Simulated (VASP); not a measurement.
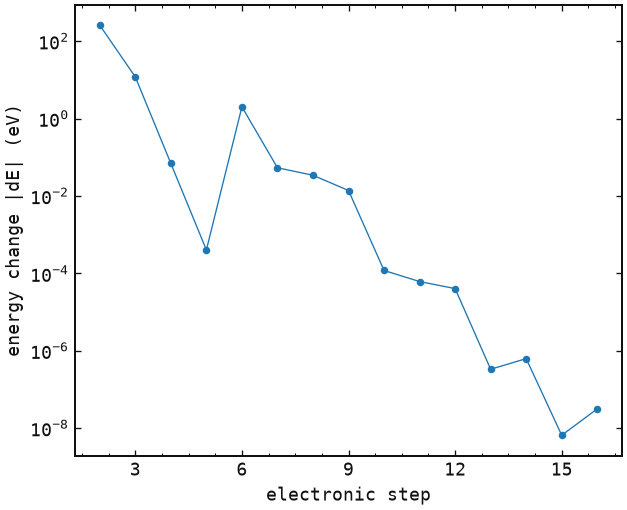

Figure. Electronic steps of a calculation: energy change |dE|. AgF (P1, 4 atoms in the cell); VASP, DFT, PBE, plane waves, PAW; cutoff 520 eV, 8×8×4 k-mesh, Fermi–Dirac smearing of 0.02 eV.

It converged, after 16 steps. The energy change falls unevenly and jumps up by a factor of two or more twice on the way down, most sharply at step 6 (by about 4 orders of magnitude). The jump at step 6 comes where the charge density, held fixed for the first 5 steps, starts to be updated. The energy change starts near 300 and ends near 3 × 10⁻⁸ eV.

Run time: the PBE single point behind this (4 atoms in its input) took 2.3 min on one MPI rank of Intel Xeon Platinum 8488C. The command was `mpirun -np 1 vasp_std`. The host was shared, so the time is rough.
